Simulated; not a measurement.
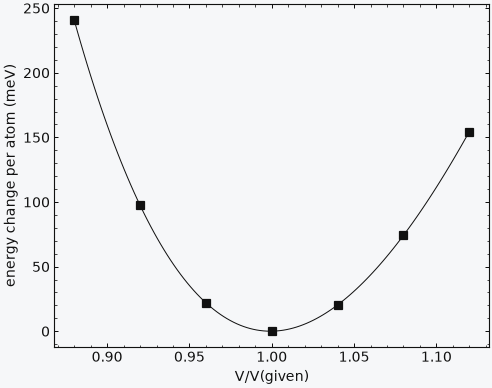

The plot gives the computed energy change per atom against V/V(given) for Ru, space group Fm-3m (No. 225).

Structure:
```xyz
1
Lattice="0.0000 1.9057 1.9057 1.9057 0.0000 1.9057 1.9057 1.9057 0.0000" Properties=species:S:1:pos:R:3 pbc="T T T"
Ru    0.0000    0.0000    0.0000
```

How it was computed, with an electronic-structure code: plane-wave DFT, scalar-relativistic PAW made under PBE with cores redone for the functional, no dispersion; the given relaxed cell is scaled uniformly, energy at zero smearing counts from the unscaled cell, pressure at the given Fermi-Dirac smearing is positive in compression. Level: PBE, spin-polarised. The state reached is without moments.

| setting | value |
| --- | --- |
| wave cutoff | 420 eV |
| smearing width | 0.05 eV |
| k mesh | 23×23×23 |

V(given) is 13.84 Å³/atom.

From this curve and the settings, what does the calculation give for the pressure at the same points?

The pressure falls from 52.91 GPa at V/V(given) 0.88 to −26.35 GPa at 1.12, and changes sign near 1.00.

| V/V(given) | pressure (GPa) |
| --- | --- |
| 0.88 | 52.91 |
| 0.92 | 30.98 |
| 0.96 | 13.61 |
| 1.00 | −0.16 |
| 1.04 | −11.04 |
| 1.08 | −19.62 |
| 1.12 | −26.35 |

Cost: 7 timed runs behind this (PBE equation of state) needed 3.3 to 4.9 s of wall time each (median 3.6 s), on 2 threads of Arm Neoverse V1. Launch command: `dft run input.yaml --threads 2 --pin off --max-ram 6144MiB --backend cpu --events-out ev --progress --plain --runs-dir out`. The hosts were shared, and the program was a development build.
